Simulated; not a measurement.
**GW calculation of GaN**

- system: GaN (4 atoms in the cell)
- method: G0W0 on r2SCAN, plane waves, PAW, no spin polarisation

The structure was built on a prototype by a generator. The geometry comes from this level: r2SCAN. It belongs to a series of runs on one base structure; here: starting point.

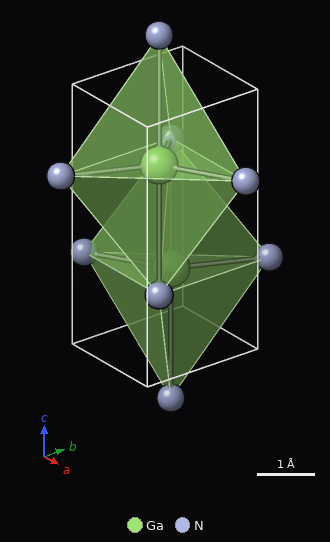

**Figure 1.** The structure (polyhedral view of the cell of the calculation, seen slightly off an axis; polyhedra are completed across the faces of the cell).

Results in brief:

| quantity | value |
| --- | --- |
| outcome | converged |
| space group (tolerance 0.01 Å) | P6₃/mmc (194) |
| electrons treated | 36 |
| free energy | −8351.7768 eV |
| Fermi energy | 10.325 eV |
| gap on the k-point mesh | 1.87 eV |
| quasiparticle gap on the mesh | 2.62 eV |
| hardware | 2 threads of Arm Neoverse V1, 24 GiB of memory available, shared host |
| wall time | 2.1 min (CPU time 4.1 min) |
| peak memory | 0.57 GiB |

Notes:

The GW levels are not extrapolated in basis or mesh.

Input:
```yaml
crystal:
  lattice:
    - [3.3000348257, 0.0, 0.0]
    - [-1.6500174128, 2.8579139924, 0.0]
    - [0.0, 0.0, 4.7558746756]
  atoms:
    - { symbol: Ga, position: [0.3333333333, 0.6666666667, 0.25] }
    - { symbol: Ga, position: [0.6666666667, 0.3333333333, 0.75] }
    - { symbol: "N", position: [0.6666666667, 0.3333333333, 0.25] }
    - { symbol: "N", position: [0.3333333333, 0.6666666667, 0.75] }
kpoints:
  mp_grid: { grid: [6, 6, 4] }
hamiltonian:
  xc: r2scan
scf:
  occupations: { method: fixed }
gw:
  n_empty_bands: 168
  ecut_chi: 140
  qp_bands: [v2, c2]
  qp_kpoints: band_edges
  screening: { model: contour_deformation }
```

Run as:
```bash
dft run input.yaml --threads 2 --pin off --max-ram 3686MiB --backend cpu --events-out ev --progress --plain --runs-dir out
```

Log:
```
Engine: dft, aarch64-unknown-linux-gnu
Pseudopotentials: kind: paw
Pseudopotential: Ga, paw, valence charge 13, recommended cutoff 500 eV (meta_gga), Ga.paw
Pseudopotential: N, paw, valence charge 5, recommended cutoff 500 eV (meta_gga), N.paw
Functional definition: r2SCAN
  parameter k0 = 0.174
  parameter k1 = 0.065
  parameter a1 = 4.9479
  exchange = r2scan_x(k0 = k0, k1 = k1, a1 = a1)
  correlation = r2scan_c
Crystal: 4 atoms, lattice volume = 44.854 Å³
Basis set: ecut = 500 eV, 1145 PW (Γ), exchange–correlation on 100×100×144 points (64 copies of the dense FFT grid, shifted against one another)
Bands: 22, of which v1, the nominal top of the filled ones, is band 18 counted from 1 (17 counted from 0)
Symmetry: 24 space group operations
Space group: P63/mmc (ITA 194), of the structure as read, at distance tolerance 3.6e-5 Å
k-points: 21 of 144
Non-local potential: Ga, projectors of the file, l = 0: 2, l = 1: 2, l = 2: 3, l = 3: 1
Non-local potential: N, projectors of the file, l = 0: 2, l = 1: 2, l = 2: 1
PAW form: soft (Blöchl's): semilocal exchange-correlation on the pseudo side does not see the compensation charge
PAW frozen core: Ga, regenerated for the run's functional (the file was generated under x = pbe(κ = 0.804, μ = 0.2195149727645171), c = pbe(β = 0.06672455060314922))
PAW frozen core: N, regenerated for the run's functional (the file was generated under x = pbe(κ = 0.804, μ = 0.2195149727645171), c = pbe(β = 0.06672455060314922))
PAW one-centre angular grid: Ga, 590 points (default); XC on 160 Gauss nodes
PAW one-centre angular grid: N, 302 points (default); XC on 160 Gauss nodes
Initial density: superposition of atomic densities (neutral atoms: chi_scale 0, normalization atom), corrected by the library's trained network
Initial wavefunctions: pseudopotential atomic-orbital guess
Functional: x = r2scan, c = r2scan; τ floored in thin density (d = 2e-4 eV/Å³)
SCF iter   1: F=—  HF=-8351.714839 eV  |F-HF|=—  |Δ(HF+E_count)|=         —  Δρ=1.44e-2  dr2=4.35e-2  dr2_τ=2.05e-1  ethr=1.77e-3  ⟨swp⟩=4.5  Hψ=1725  notcnv=0  defer=37
preconditioner: auto → Resta (q_TF=auto, 2.630 Å⁻¹)  ε∞=4.6  [insulator: Δε(μ)=1.815 eV  Ē_g=17.606 eV  n_scr=20 (ndim 8)  ℏωp=33.3 eV  f_vac=0.014  ε∞_Penn≈4.6]
SCF iter   2: F=—  HF=-8351.777774 eV  |F-HF|=—  |Δ(HF+E_count)|=   6.29e-2  Δρ=6.93e-3  dr2=1.40e-2  dr2_τ=2.37e-4  ethr=1.21e-4  ⟨swp⟩=2.1  Hψ=1053  notcnv=0  defer=41
SCF iter   3: F=—  HF=-8351.776894 eV  |F-HF|=—  |Δ(HF+E_count)|=   8.80e-4  Δρ=3.81e-3  dr2=2.72e-3  dr2_τ=1.78e-4  ethr=3.89e-5  ⟨swp⟩=2.3  Hψ=705  notcnv=0  defer=41
SCF iter   4: F=—  HF=-8351.776809 eV  |F-HF|=—  |Δ(HF+E_count)|=   8.46e-5  Δρ=5.06e-4  dr2=8.62e-5  dr2_τ=2.67e-5  ethr=7.57e-6  ⟨swp⟩=3.0  Hψ=883  notcnv=0  defer=41
SCF iter   5: F=—  HF=-8351.776842 eV  |F-HF|=—  |Δ(HF+E_count)|=   3.26e-5  Δρ=1.76e-4  dr2=7.82e-6  dr2_τ=6.76e-7  ethr=2.40e-7  ⟨swp⟩=2.8  Hψ=864  notcnv=0  defer=6
SCF iter   6: F=—  HF=-8351.776849 eV  |F-HF|=—  |Δ(HF+E_count)|=   6.88e-6  Δρ=2.39e-5  dr2=2.81e-7  dr2_τ=1.13e-8  ethr=2.17e-8  ⟨swp⟩=2.7  Hψ=840  notcnv=0  defer=26
SCF iter   7: F=-8351.776849 eV  HF=-8351.776849 eV  |F-HF|=1.39e-8  |Δ(HF+E_count)|=   8.16e-8  Δρ=8.17e-6  dr2=3.23e-8  dr2_τ=1.30e-9  ethr=2.78e-10  ⟨swp⟩=5.2  Hψ=1797  notcnv=0
SCF 1 converged in 7 iterations: F = -8351.776849 eV  dr2 = 3.23e-8
  greatest PAW one-centre occupation: 0.995 electrons in one spin orbital (limit 2), on the Ga atom at site 1 (counted from 0), in its partial waves of l = 2
```

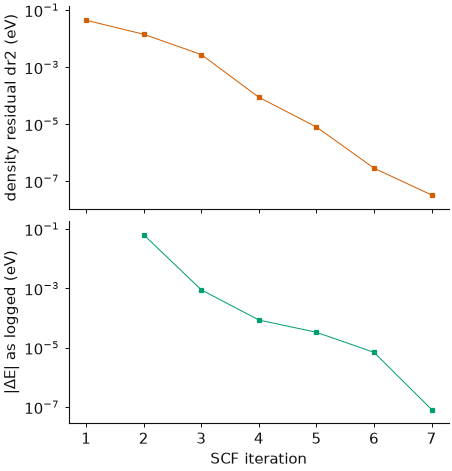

**Figure 2.** Convergence of the self-consistent field: density residual dr2 and size of the energy change against the SCF iteration. The residual falls at every step.

```
NSCF: frozen V_eff on 21 k-points
G₀W₀ screening: q 1/21
G₀W₀ screening: q 2/21 (q-point 17)
G₀W₀ screening: q 3/21 (q-point 5)
G₀W₀ screening: q 4/21 (q-point 8)
G₀W₀ screening: q 5/21 (q-point 14)
G₀W₀ screening: q 6/21 (q-point 16)
G₀W₀ screening: q 7/21 (q-point 18)
G₀W₀ screening: q 8/21 (q-point 4)
G₀W₀ screening: q 9/21 (q-point 6)
G₀W₀ screening: q 10/21 (q-point 7)
G₀W₀ screening: q 11/21 (q-point 9)
G₀W₀ screening: q 12/21 (q-point 11)
G₀W₀ screening: q 13/21
G₀W₀ screening: q 14/21 (q-point 15)
G₀W₀ screening: q 15/21 (q-point 20)
G₀W₀ screening: q 16/21 (q-point 10)
G₀W₀ screening: q 17/21 (q-point 12)
G₀W₀ screening: q 18/21 (q-point 2)
G₀W₀ screening: q 19/21
G₀W₀ screening: q 20/21 (q-point 21)
G₀W₀ screening: q 21/21 (q-point 3)
G₀W₀ self-energy: k 1/9
G₀W₀ self-energy: k 2/9
G₀W₀ self-energy: k 3/9
G₀W₀ self-energy: k 4/9
G₀W₀ self-energy: k 5/9
G₀W₀ self-energy: k 6/9
G₀W₀ self-energy: k 7/9
G₀W₀ self-energy: k 8/9
G₀W₀ self-energy: k 9/9
SCF converged after 7 iterations
Free energy (F): -8351.776849 eV
Harris-Foulkes:  -8351.776849 eV  (|F-HF|=1.39e-8)
Internal energy: -8351.776849 eV  (E = F + TS)
E sigma→0 (E₀):  -8351.776849 eV
Fermi energy:    10.325394 eV
--- Per-component energies (eV) ---
  E_band       = -23.683662
  E_kinetic    = 494.434402
  E_local      = -3867.513220  (includes V_loc(G=0)·N_el)
  E_nonlocal   = 954.258242
  E_hartree    = 1786.910883
  E_xc         = -243.082538
  E_vxc        = -286.474376  (∫ρ·V_xc dr)
  E_paw        = -4276.348983  (= ΣΔE_a)
  E_vpaw       = -907.740202  (= ΣTr[D̂ρ^β])
  E_aug_tail   = -0.000047  (compensation charges beyond the density's cutoff)
  E_vtau       = 15.529998  (kinetic-family band-sum trace: ∫τ·v_τ [+ j·A + Jᵃ·Aᵃ] dr)
  E_ewald      = -3199.070319
  E_core_change = -1.365269  (= ΣΔE_core)
  E_smearing   = -0.000000  (= −TS)
  E_closure    = 0.000000  (closes the sum)
  Σ components = -8351.776849   (vs F -8351.776849, Δ=0.00e0)
--- Band table (eV; the first three rows and the last of 21) ---
  k-point 0: bands = ["-7.2013", "-6.1978", "-4.3394", "-4.3394", "-4.3324", "-4.3324", "-4.1435", "-4.1435", "-4.0910", "-3.9929", "-3.9929", "-2.1615", "3.6004", "8.1868", "8.1868", "9.3865", "9.3865", "10.3254", "12.1916", "12.9001", "19.2687", "19.2687"]
  k-point 1: bands = ["-6.9870", "-6.2559", "-4.3550", "-4.3550", "-4.3454", "-4.3454", "-4.1056", "-4.1056", "-4.0429", "-4.0038", "-4.0038", "-2.8346", "4.7060", "8.3656", "8.3656", "8.8889", "9.2181", "9.2181", "13.3971", "13.5656", "19.2752", "19.2752"]
  k-point 2: bands = ["-6.5357", "-6.5357", "-4.3627", "-4.3627", "-4.3627", "-4.3627", "-4.0431", "-4.0431", "-4.0431", "-4.0431", "-3.7127", "-3.7127", "6.8077", "6.8077", "8.7966", "8.7966", "8.7966", "8.7966", "14.3824", "14.3824", "18.9281", "18.9281"]
  k-point 20: bands = ["-5.8187", "-5.8187", "-4.3248", "-4.3248", "-4.1268", "-4.1268", "-4.1135", "-4.1135", "-4.0740", "-4.0740", "-2.4466", "-2.4466", "3.1168", "3.1168", "5.0229", "5.0229", "9.7226", "9.7226", "16.5001", "16.5001", "18.4561", "18.4561"]
--- G₀W₀: contour deformation, 7 samples at zero and on the imaginary axis and 2 off it, 144 q-points, 168 empty bands' worth ---
  eigenvalues of the whole cell's RPA ε∞ on this k-mesh (on a slab, of 1 + 4πα/V) = 5.3706, 5.3706, 6.3509; static W/v taken at q = 0 is 0.176006
  bands read: the sum over 186 bands ends inside a degenerate multiplet in 2 slots, whose members it reads at an even weight; the widest, k=18: bands 186 to 187 (counted from 1) at 1/2 each
  gw.qp_kpoints: band_edges: 9 of 21 stored k-points solved, in 1 pass; an edge of the gap read off the rows below is read off those points alone
    valence top: of the k-points left out ik 4 came nearest to being solved in a further pass, in band 18 (counted from 1, as in the quasiparticle table): it holds the edge there only if its correction is more favourable than any solved in that band by at least 0.548 eV; those differ by 0.263 eV
    conduction bottom: of the k-points left out ik 1 came nearest to being solved in a further pass, in band 19 (counted from 1, as in the quasiparticle table): it holds the edge there only if its correction is more favourable than any solved in that band by at least 0.994 eV; those differ by 0.273 eV
    ik  band        ε_KS         Σx   Σc(E_QP)       V_xc       Z   E_QP_lin       E_QP  E_QP is
     0    17      9.3865   -24.2153     3.0354   -20.7832  0.7822     8.9882     8.9899  root
     0    18     10.3254   -21.3708     2.8827   -18.2566  0.7729    10.0933    10.0939  root
     0    19     12.1916   -11.6923    -3.6996   -15.9092  0.8145    12.7110    12.7089  root
     0    20     12.9001   -10.7004    -4.2763   -15.5469  0.8229    13.4733    13.4703  root
     3    17      9.0716   -23.6709     3.0681   -20.1927  0.7810     8.6596     8.6615  root
     3    18     10.0816   -21.4874     2.9854   -18.2307  0.7723     9.8095     9.8103  root
     3    19     13.7451   -12.0651    -3.8426   -16.4871  0.8055    14.3277    14.3245  root
     3    20     14.3050   -11.0249    -4.3969   -16.0501  0.8141    14.9374    14.9333  root
     6    17      8.4269   -22.6646     3.1524   -19.0768  0.7779     7.9892     7.9915  root
     6    18      9.2372   -21.4626     3.1961   -17.8779  0.7704     8.8465     8.8485  root
     6    19     14.4557    -8.9540    -4.3614   -13.7221  0.8260    14.8640    14.8624  root
     6    20     15.5143   -11.5808    -4.5192   -16.7678  0.8020    16.1873    16.1821  root
     8    17      8.8466   -22.1258     3.1654   -18.5305  0.7741     8.4143     8.4167  root
     8    18      8.8466   -22.1258     3.1654   -18.5305  0.7741     8.4143     8.4167  root
     8    19     15.3786    -9.0028    -4.3184   -13.6961  0.8178    15.7550    15.7535  root
     8    20     15.3786    -9.0028    -4.3184   -13.6961  0.8178    15.7550    15.7535  root
     9    17      8.1170   -22.1971     3.1939   -18.5598  0.7761     7.6710     7.6735  root
     9    18      8.3448   -21.2172     3.3590   -17.3639  0.7670     7.8465     7.8504  root
     9    19     14.1264    -8.8511    -4.2748   -13.4770  0.8310    14.4787    14.4775  root
     9    20     15.9044   -11.2766    -4.5986   -16.5145  0.8047    16.5487    16.5438  root
    10    17      7.8063   -22.0956     3.2617   -18.3568  0.7747     7.3263     7.3293  root
    10    18      9.1553   -22.0320     3.1946   -18.4335  0.7728     8.7494     8.7514  root
    10    19     14.6730    -8.8408    -4.3460   -13.5544  0.8279    15.0420    15.0407  root
    10    20     14.8559    -9.3346    -4.2275   -13.9178  0.8227    15.2129    15.2117  root
    13    17      7.8980   -22.3745     3.2323   -18.6354  0.7765     7.3877     7.3912  root
    13    18      9.8087   -22.4148     3.0715   -19.0284  0.7743     9.4926     9.4937  root
    13    19     15.4220   -10.3156    -4.4119   -15.2583  0.8028    15.9559    15.9528  root
    13    20     16.2008   -10.7546    -4.8782   -16.3383  0.8024    16.9129    16.9064  root
    17    17      9.4165   -22.6542     3.1206   -19.1681  0.7753     9.0493     9.0509  root
    17    18      9.4165   -22.6542     3.1206   -19.1681  0.7753     9.0493     9.0509  root
    17    19     16.0016    -8.7908    -4.4011   -13.5313  0.8161    16.3421    16.3409  root
    17    20     16.0016    -8.7908    -4.4011   -13.5313  0.8161    16.3421    16.3409  root
    20    17      9.7226   -22.9395     3.1058   -19.5050  0.7754     9.3927     9.3939  root
    20    18      9.7226   -22.9395     3.1058   -19.5050  0.7754     9.3927     9.3939  root
    20    19     16.5001    -8.2145    -4.6138   -13.1344  0.8196    16.8072    16.8062  root
    20    20     16.5001    -8.2145    -4.6138   -13.1344  0.8196    16.8072    16.8062  root
```

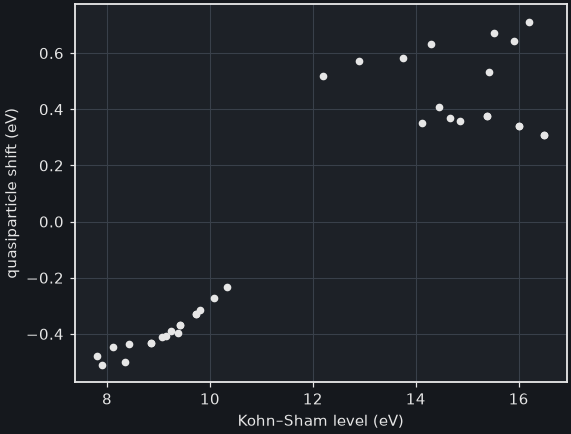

**Figure 3.** Quasiparticle corrections (linearised) against the Kohn–Sham levels, for the bands and k-points computed. On this mesh the gap goes from 1.87 to 2.62 eV.

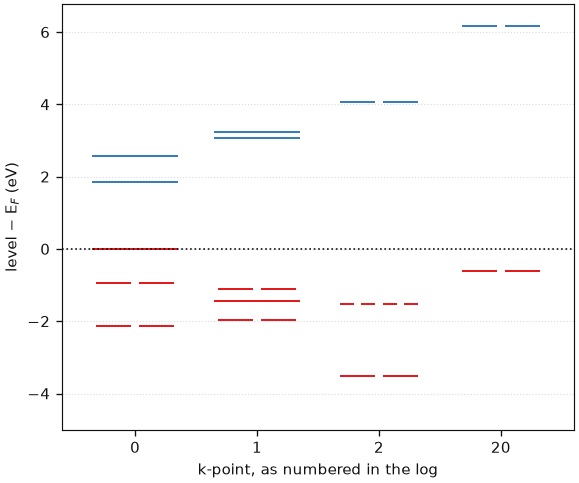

**Figure 4.** Kohn–Sham levels near the Fermi level (dotted) at the few k-points that the log prints; levels within 0.02 eV of each other stand side by side. Among these points the highest filled and lowest empty levels are 1.87 eV apart, which is the gap on the mesh.
